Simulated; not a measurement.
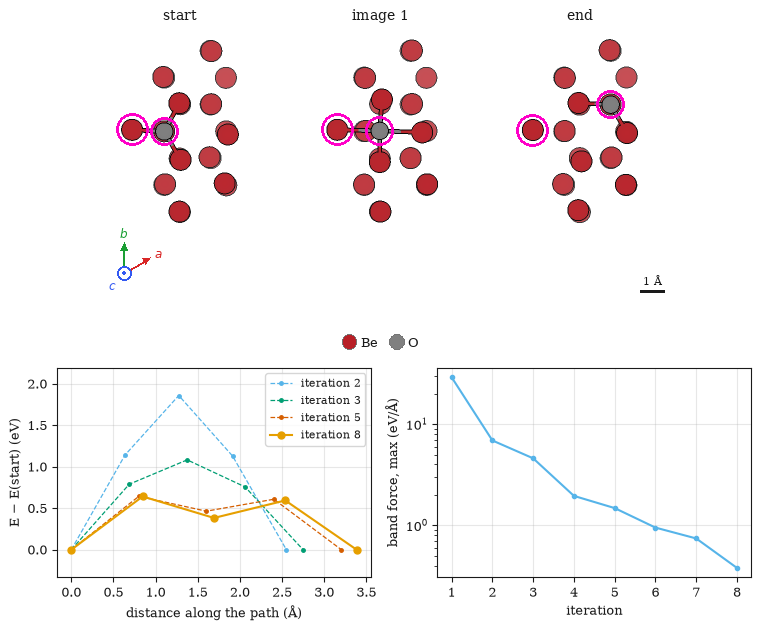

NEB run on O on Be(0001) (25 atoms in the cell). Images are numbered from 0 (start) to 4 (end). The plot follows the band through its iterations. Style: ball-and-stick. Shown: the simulation cell, with the vacuum cut short (origin moved), along the c axis. The atoms that move most are ringed. Bonds to atoms that aren't drawn are left out.

Theory: DFT PBE-D3(BJ), scalar-relativistic, plane waves, PAW. Set-up: plane-wave cutoff 420 eV; k-point mesh 4 × 3 × 1; Gaussian smearing 0.1 eV; 6 atoms held fixed; 3 movable images; climbing image; force threshold 0.05 eV/Å; iteration limit 8.

> How did the profile develop, and is the result final?

The result isn't final. The band hadn't converged when the run stopped after 8 iterations. The largest component of the band force went from 29 to 0.38 eV/Å. The barrier read from it is provisional, though the highest image hardly moved in the last two iterations. The iteration limit was low. The first iteration put the highest image at 7.39 eV. The two ends have the same energy, and the highest point, image 1, lies 0.64 eV above the start. The profile has 2 maxima (images 1, 3) with a dip at image 2 (+0.38 eV), which on an unconverged band is provisional.

Limits of the set-up: the periodic images lie only 4.6 Å apart, so the values are limited by the cell's size.

Cost: 6.3 min on 1 thread of Arm Neoverse V1 (shared host), peak memory 0.8 GiB.
